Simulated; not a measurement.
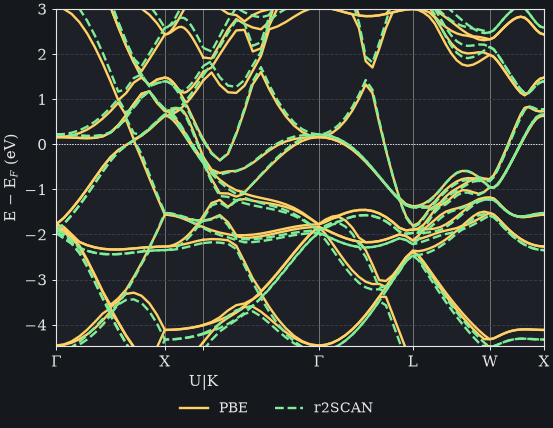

Band structures of TaW, space group Fd-3m, 4 atoms in the cell, by two methods on the same cell. Each is counted from its own Fermi level.

### How do the methods compare?

Both give a metal. The 6 bands that come within 1 eV of the Fermi level differ by 0.07 eV on average and by 0.32 eV at most (at Γ).

Settings. PBE: DFT PBE, scalar-relativistic, plane waves, PAW, no spin polarisation, 12×12×12 k mesh, 420 eV cutoff, Gaussian smearing of 0.1 eV. r2SCAN: DFT r2SCAN, scalar-relativistic, plane waves, PAW, no spin polarisation, 12×12×12 k mesh, 500 eV cutoff, Gaussian smearing of 0.1 eV.

The structure is an invented one, so it need not be a known or stable phase. Spin-orbit coupling is left out, which matters for W and Ta.

Wall times with 4 atoms in the input: PBE single point, 70 s; r2SCAN single point, 86 s. They ran on one thread of Arm Neoverse V2. This isn't a like-for-like benchmark. The hosts were shared with other jobs. The program was a development build.
